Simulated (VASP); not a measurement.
**Sb2Se3: geometry relaxation (part 3 of 5)**

The same run, continued: Sb2Se3 (P-3m1, 5 atoms in the cell); Kohn-Sham DFT of a periodic cell, PBE, VASP PAW PBE potentials, recommended, no spin polarisation (VASP 6.6.1); cutoff 520 eV, 8×8×4 k-mesh, Gaussian smearing of 0.1 eV. The structure was built on a prototype by a generator; it need not be a known phase.

Geometry of the input (Å; fractional positions):
```
4.1039  0.0000  0.0000
-2.0520  3.5541  0.0000
0.0000  0.0000  9.1520
Sb 0.6667  0.3333  0.8111
Sb 0.3333  0.6667  0.1889
Se 0.6667  0.3333  0.3472
Se 0.3333  0.6667  0.6528
Se 0.0000  0.0000  0.0000
```

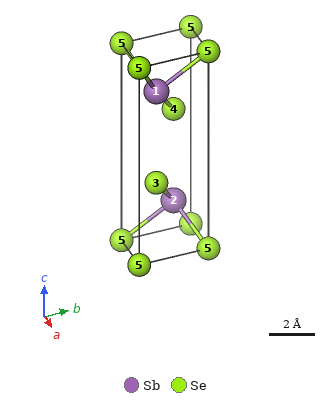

*The starting structure (ball-and-stick view of the cell of the calculation, seen slightly off an axis; atoms are numbered from 1 in the order of the input).*

Parts of OUTCAR, continued
```
--------------------------------------- Ionic step        1  -------------------------------------------

 number of electron      28.0000000 magnetization

 Free energy of the ion-electron system (eV)
  ---------------------------------------------------
  ext. energy  EPLUGINS =         0.00000000
  ---------------------------------------------------
  free energy    TOTEN  =       -19.86550592 eV

  energy without entropy =      -19.86448864  energy(sigma->0) =      -19.86499728

 E-fermi :   5.1946     XC(G=0):  -9.4074     alpha+bet :-10.1891

 val. band max:        5.1871856338   @ k =   0.0000   0.0000   0.0000
 cond. band min:       5.3648976972   @ k =   0.0000   0.0000   0.2500
 fundamental gap:      0.1777120634
 Fermi energy:         5.1946003259

 k-point     1 :       0.0000    0.0000    0.0000
  band No.  band energies     occupation
      1      -9.4664      2.00000
      2      -8.5049      2.00000
      3      -7.9475      2.00000
      4      -3.3393      2.00000
      5      -2.0271      2.00000
      6       2.7043      2.00000
      7       2.7043      2.00000
      8       2.8705      2.00000
      9       2.8705      2.00000
     10       3.1111      2.00000
     11       3.2712      2.00000
     12       3.4169      2.00000
     13       3.4169      2.00000
     14       4.9670      1.99872
     15       5.1872      1.08351
     16       6.1450      0.00000
     17       6.1450      0.00000
     18       7.0012      0.00000

 k-point     2 :       0.1250   -0.0000    0.0000
  band No.  band energies     occupation
      1      -9.3315      2.00000
      2      -8.3920      2.00000
      3      -7.8804      2.00000
      4      -3.4030      2.00000
      5      -2.2919      2.00000
      6       1.6892      2.00000
      7       1.9667      2.00000
      8       2.1693      2.00000
      9       2.5107      2.00000
     10       2.8904      2.00000
     11       3.4404      2.00000
     12       3.7259      2.00000
     13       4.2572      2.00000
     14       4.4633      2.00000
     15       5.8438      0.00000
     16       6.4168      0.00000
     17       6.5330      0.00000
     18       7.1518      0.00000

 k-point     3 :       0.2500   -0.0000    0.0000
  band No.  band energies     occupation
      1      -8.9467      2.00000
      2      -8.0872      2.00000
      3      -7.7206      2.00000
      4      -3.6925      2.00000
      5      -2.9790      2.00000
      6       0.4068      2.00000
      7       1.4381      2.00000
      8       1.5411      2.00000
      9       1.8087      2.00000
     10       2.5258      2.00000
     11       3.2730      2.00000
     12       3.3859      2.00000
     13       3.6672      2.00000
     14       5.0451      1.96548
     15       6.2910      0.00000
     16       7.0048      0.00000
     17       7.2177      0.00000
     18       7.7635      0.00000

 k-point     4 :       0.3750   -0.0000    0.0000
  band No.  band energies     occupation
      1      -8.3934      2.00000
      2      -7.7298      2.00000
      3      -7.6026      2.00000
      4      -4.2700      2.00000
      5      -3.6405      2.00000
      6      -0.5063      2.00000
      7       1.1107      2.00000
      8       1.2765      2.00000
      9       1.7710      2.00000
     10       2.1941      2.00000
     11       2.4029      2.00000
     12       3.2582      2.00000
     13       3.2925      2.00000
     14       4.9290      1.99983
     15       6.2679      0.00000
     16       7.4180      0.00000
     17       7.8592      0.00000
     18       8.1996      0.00000

 k-point     5 :       0.5000   -0.0000    0.0000
  band No.  band energies     occupation
      1      -7.9577      2.00000
      2      -7.7474      2.00000
      3      -7.5166      2.00000
      4      -4.5856      2.00000
      5      -3.9335      2.00000
      6      -0.8269      2.00000
      7       0.9602      2.00000
      8       1.4569      2.00000
      9       1.5524      2.00000
     10       2.0697      2.00000
     11       2.2985      2.00000
     12       2.9852      2.00000
     13       3.1997      2.00000
     14       4.7981      2.00000
     15       6.1613      0.00000
     16       7.5313      0.00000
     17       8.1949      0.00000
     18       8.2187      0.00000

 [... the levels of 18 k-points are left out ...]

 k-point    24 :       0.2500    0.2500    0.2500
  band No.  band energies     occupation
      1      -8.0963      2.00000
      2      -7.6768      2.00000
      3      -7.4451      2.00000
      4      -4.2662      2.00000
      5      -4.1802      2.00000
      6      -0.1470      2.00000
      7      -0.0362      2.00000
      8       0.9378      2.00000
      9       1.3068      2.00000
     10       1.5020      2.00000
     11       2.6365      2.00000
     12       3.3825      2.00000
     13       4.0881      2.00000
     14       4.8247      2.00000
     15       7.0302      0.00000
     16       7.4049      0.00000
     17       7.7927      0.00000
     18       8.5973      0.00000

 [... further k-points ...]

------------------------ aborting loop because EDIFF is reached ----------------------------------------

  FORCE on cell =-STRESS in cart. coord.  units (eV):
  Direction    XX          YY          ZZ          XY          YZ          ZX
  --------------------------------------------------------------------------------------
  -------------------------------------------------------------------------------------
  Total        2.5626978      2.5626978      5.3507501      0.0000000      0.0000000     -0.0000000
  in kB       30.7582806     30.7582807     64.2213341      0.0000000      0.0000000     -0.0000000
  external PRESSURE =      41.9126318 kB  Pullay stress =       0.0000000 kB

 VOLUME and BASIS-vectors are now :
 -----------------------------------------------------------------------------
  energy-cutoff  :      520.00
  volume of cell :      133.49
      direct lattice vectors                 reciprocal lattice vectors
     4.103927140  0.000000000  0.000000000     0.243669043  0.140682388  0.000000000
    -2.051963570  3.554105160  0.000000000     0.000000000  0.281364775  0.000000000
     0.000000000  0.000000000  9.152000000     0.000000000  0.000000000  0.109265734

 POSITION                                       TOTAL-FORCE (eV/Angst)
 -----------------------------------------------------------------------------------
      2.05196      1.18470      7.42300         0.000000     -0.000000      0.015092
     -0.00000      2.36940      1.72900        -0.000000      0.000000     -0.015092
      2.05196      1.18470      3.17800         0.000000      0.000000      0.563425
     -0.00000      2.36940      5.97400         0.000000      0.000000     -0.563425
      0.00000      0.00000      0.00000        -0.000000      0.000000      0.000000
 -----------------------------------------------------------------------------------
    total drift:                               -0.000000      0.000000      0.000000

  FREE ENERGIE OF THE ION-ELECTRON SYSTEM (eV)
  ---------------------------------------------------
  free  energy   TOTEN  =       -19.8655059151 eV

  energy  without entropy=      -19.8644886401  energy(sigma->0) =      -19.86499728

--------------------------------------- Ionic step        2  -------------------------------------------

 number of electron      28.0000003 magnetization

------------------------ aborting loop because EDIFF is reached ----------------------------------------

  FORCE on cell =-STRESS in cart. coord.  units (eV):
  Direction    XX          YY          ZZ          XY          YZ          ZX
  --------------------------------------------------------------------------------------
  -------------------------------------------------------------------------------------
  Total       -2.7255422     -2.7255422     -0.5162615      0.0000000     -0.0000000      0.0000000
  in kB      -29.6237578    -29.6237579     -5.6112158      0.0000000     -0.0000000      0.0000000
  external PRESSURE =     -21.6195772 kB  Pullay stress =       0.0000000 kB

 VOLUME and BASIS-vectors are now :
 -----------------------------------------------------------------------------
  energy-cutoff  :      520.00
  volume of cell :      147.41
      direct lattice vectors                 reciprocal lattice vectors
     4.205401946 -0.000000000 -0.000000000     0.237789399  0.137287773 -0.000000000
    -2.102700973  3.641984920  0.000000000     0.000000000  0.274575547 -0.000000000
     0.000000000  0.000000000  9.624489180     0.000000000 -0.000000000  0.103901618

 POSITION                                       TOTAL-FORCE (eV/Angst)
 -----------------------------------------------------------------------------------
      2.10270      1.21399      7.80699        -0.000000     -0.000000     -0.338086
     -0.00000      2.42799      1.81750         0.000000      0.000000      0.338086
      2.10270      1.21399      3.37065        -0.000000     -0.000000     -0.387872
     -0.00000      2.42799      6.25383         0.000000      0.000000      0.387872
      4.20540     -0.00000     -0.00000         0.000000     -0.000000     -0.000000
 -----------------------------------------------------------------------------------
    total drift:                               -0.000000      0.000000     -0.000000

  FREE ENERGIE OF THE ION-ELECTRON SYSTEM (eV)
  ---------------------------------------------------
  free  energy   TOTEN  =       -19.9773000669 eV

  energy  without entropy=      -19.9769230694  energy(sigma->0) =      -19.97711157

--------------------------------------- Ionic step        3  -------------------------------------------

 number of electron      28.0000000 magnetization

------------------------ aborting loop because EDIFF is reached ----------------------------------------

  FORCE on cell =-STRESS in cart. coord.  units (eV):
  Direction    XX          YY          ZZ          XY          YZ          ZX
  --------------------------------------------------------------------------------------
  -------------------------------------------------------------------------------------
  Total       -1.1931481     -1.1931481      1.2822146      0.0000000     -0.0000000      0.0000000
  in kB      -13.3885486    -13.3885486     14.3879821      0.0000000     -0.0000000      0.0000000
  external PRESSURE =      -4.1297050 kB  Pullay stress =       0.0000000 kB

 VOLUME and BASIS-vectors are now :
 -----------------------------------------------------------------------------
  energy-cutoff  :      520.00
  volume of cell :      142.78
      direct lattice vectors                 reciprocal lattice vectors
     4.172355223 -0.000000000 -0.000000000     0.239672786  0.138375147 -0.000000000
    -2.086177611  3.613365618  0.000000000     0.000000000  0.276750295 -0.000000000
     0.000000000  0.000000000  9.470616315     0.000000000 -0.000000000  0.105589749

 POSITION                                       TOTAL-FORCE (eV/Angst)
 -----------------------------------------------------------------------------------
      2.08618      1.20446      7.68194        -0.000000     -0.000000     -0.230527
     -0.00000      2.40891      1.78867         0.000000      0.000000      0.230527
      2.08618      1.20446      3.30806        -0.000000     -0.000000     -0.104358
     -0.00000      2.40891      6.16256         0.000000      0.000000      0.104358
     -0.00000      0.00000      0.00000        -0.000000      0.000000     -0.000000
 -----------------------------------------------------------------------------------
    total drift:                               -0.000000     -0.000000     -0.000000

  FREE ENERGIE OF THE ION-ELECTRON SYSTEM (eV)
  ---------------------------------------------------
  free  energy   TOTEN  =       -20.0069116071 eV

  energy  without entropy=      -20.0064560842  energy(sigma->0) =      -20.00668385

[... ionic steps 4 to 32 ...]

--------------------------------------- Ionic step       33  -------------------------------------------

 number of electron      27.9999998 magnetization

------------------------ aborting loop because EDIFF is reached ----------------------------------------

  FORCE on cell =-STRESS in cart. coord.  units (eV):
  Direction    XX          YY          ZZ          XY          YZ          ZX
  --------------------------------------------------------------------------------------
  -------------------------------------------------------------------------------------
  Total        0.0296419      0.0296419     -0.0798560      0.0000000      0.0000000      0.0000000
  in kB        0.3159689      0.3159689     -0.8512278      0.0000000      0.0000000      0.0000000
  external PRESSURE =      -0.0730967 kB  Pullay stress =       0.0000000 kB

 VOLUME and BASIS-vectors are now :
 -----------------------------------------------------------------------------
  energy-cutoff  :      520.00
  volume of cell :      150.30
      direct lattice vectors                 reciprocal lattice vectors
     4.064480198 -0.000000000  0.000000000     0.246033921  0.142047750  0.000000000
    -2.032240099  3.519943106  0.000000000     0.000000000  0.284095501  0.000000000
    -0.000000000 -0.000000000 10.505859933    -0.000000000 -0.000000000  0.095184974

 POSITION                                       TOTAL-FORCE (eV/Angst)
 -----------------------------------------------------------------------------------
      2.03224      1.17331      8.61031         0.000000      0.000000     -0.004215
     -0.00000      2.34663      1.89555        -0.000000     -0.000000      0.004215
      2.03224      1.17331      3.45438         0.000000      0.000000     -0.014344
     -0.00000      2.34663      7.05148        -0.000000     -0.000000      0.014344
     -2.03224      3.51994      0.00000        -0.000000      0.000000      0.000000
 -----------------------------------------------------------------------------------
    total drift:                               -0.000000      0.000000      0.000000

  FREE ENERGIE OF THE ION-ELECTRON SYSTEM (eV)
  ---------------------------------------------------
  free  energy   TOTEN  =       -20.0976589144 eV

  energy  without entropy=      -20.0976537903  energy(sigma->0) =      -20.09765635

--------------------------------------- Ionic step       34  -------------------------------------------

 number of electron      27.9999999 magnetization

------------------------ aborting loop because EDIFF is reached ----------------------------------------

  FORCE on cell =-STRESS in cart. coord.  units (eV):
  Direction    XX          YY          ZZ          XY          YZ          ZX
  --------------------------------------------------------------------------------------
  -------------------------------------------------------------------------------------
  Total       -0.0034137     -0.0034137     -0.0494878      0.0000000      0.0000000      0.0000000
  in kB       -0.0364653     -0.0364653     -0.5286288      0.0000000      0.0000000      0.0000000
  external PRESSURE =      -0.2005198 kB  Pullay stress =       0.0000000 kB

 VOLUME and BASIS-vectors are now :
 -----------------------------------------------------------------------------
  energy-cutoff  :      520.00
  volume of cell :      149.99
      direct lattice vectors                 reciprocal lattice vectors
     4.067061816 -0.000000000  0.000000000     0.245877748  0.141957584  0.000000000
    -2.033530908  3.522178852  0.000000000     0.000000000  0.283915168  0.000000000
    -0.000000000 -0.000000000 10.470469794    -0.000000000 -0.000000000  0.095506698

 POSITION                                       TOTAL-FORCE (eV/Angst)
 -----------------------------------------------------------------------------------
      2.03353      1.17406      8.57755         0.000000      0.000000     -0.009972
     -0.00000      2.34812      1.89292        -0.000000     -0.000000      0.009972
      2.03353      1.17406      3.45064         0.000000      0.000000     -0.014505
     -0.00000      2.34812      7.01983        -0.000000     -0.000000      0.014505
      0.00000     -0.00000      0.00000        -0.000000     -0.000000      0.000000
```

Run time: the PBE cell relaxation behind this (5 atoms in its input) took 5.5 min of wall time on 4 MPI ranks of Intel Xeon Platinum 8559C (Emerald Rapids). Launch command: `mpirun -np 4 vasp_std > vasp.out`. The host was shared, so the time is rough.
